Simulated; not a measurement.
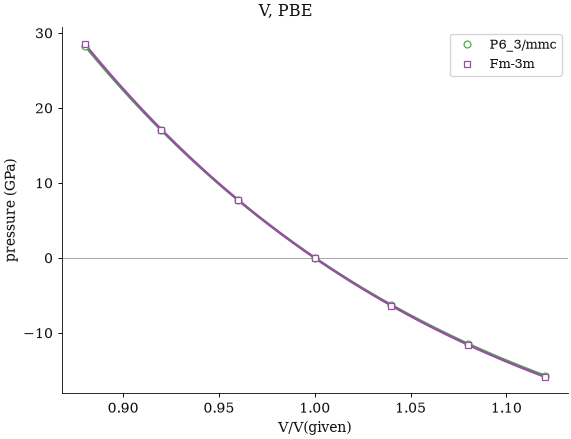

Caption: Pressure against V/V(given), with one curve for each structure, for V.

Settings that differ: P6_3/mmc: k mesh 15×15×4; Fm-3m: k mesh 16×16×16; V(given) differs: P6_3/mmc 13.87 Å³/atom, Fm-3m 13.92 Å³/atom.

The fitted equilibrium volumes, smallest first, are P6_3/mmc 13.84, Fm-3m 13.90 Å³/atom. The fitted bulk moduli, smallest first, are P6_3/mmc 175, Fm-3m 176 GPa. For P6_3/mmc, the pressure falls from 28.29 GPa at V/V(given) 0.88 to −15.69 GPa at 1.12, and changes sign near 1.00. For Fm-3m, the pressure falls from 28.52 GPa at V/V(given) 0.88 to −15.86 GPa at 1.12, and changes sign near 1.00.

Method: plane-wave DFT, scalar-relativistic PAW made under PBE with cores redone for the functional, no dispersion; the given relaxed cell is scaled uniformly, energy at zero smearing counts from the unscaled cell, pressure at the given Fermi-Dirac smearing is positive in compression. Level: PBE, no spin polarisation.

| setting | value |
| --- | --- |
| wave cutoff | 420 eV |
| smearing width | 0.1 eV |

Run times: 14 timed runs behind this (PBE equation of state) took 2.3 to 17 s of wall time each (median 7.1 s), on one thread of Intel Xeon Platinum 8259CL (Skylake/Cascade Lake). The hosts were shared, so the times are rough. The program was a development build.
